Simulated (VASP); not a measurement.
System: SnSe.

```
Sn Se
1.0
     3.66536    0.00000    0.00000
     0.00000    3.66536    0.00000
     0.00000    0.00000    3.66536
Sn Se
1 1
Direct
  0.00000 0.00000 0.00000
  0.50000 0.50000 0.50000
```

Space group Pm-3m; a generated structure, not necessarily the stable one; computed pressure about −2 GPa in this cell.

All numbers below come from Kohn-Sham DFT of a periodic cell, PBEsol, VASP PAW PBE potentials, recommended in VASP.

Predict the valence pseudo-density and electron localisation function between the atoms.

Answer. Sn–Se (3.17 Å): the density is about 0.17 e/Å³ at the midpoint; the ELF is about 0.30 at the midpoint: no shared electron pair shows on this line.

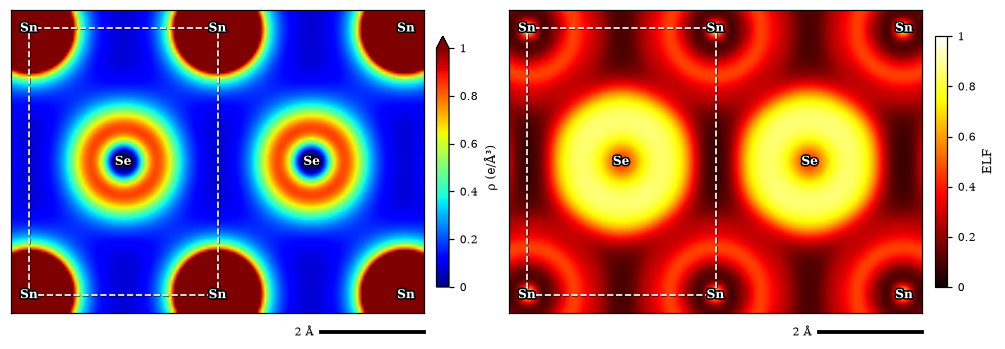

Computed valence pseudo-density and electron localisation function on the (011̄) plane of the conventional cell, in this order. 

Timing: the PBEsol single point behind this (2 atoms in its input) took 13 s of wall time on one MPI rank of AMD EPYC 9R45 (Zen 5). Command: `mpirun -np 1 vasp_std > vasp.out`. The host was shared with other jobs, which can slow a run.
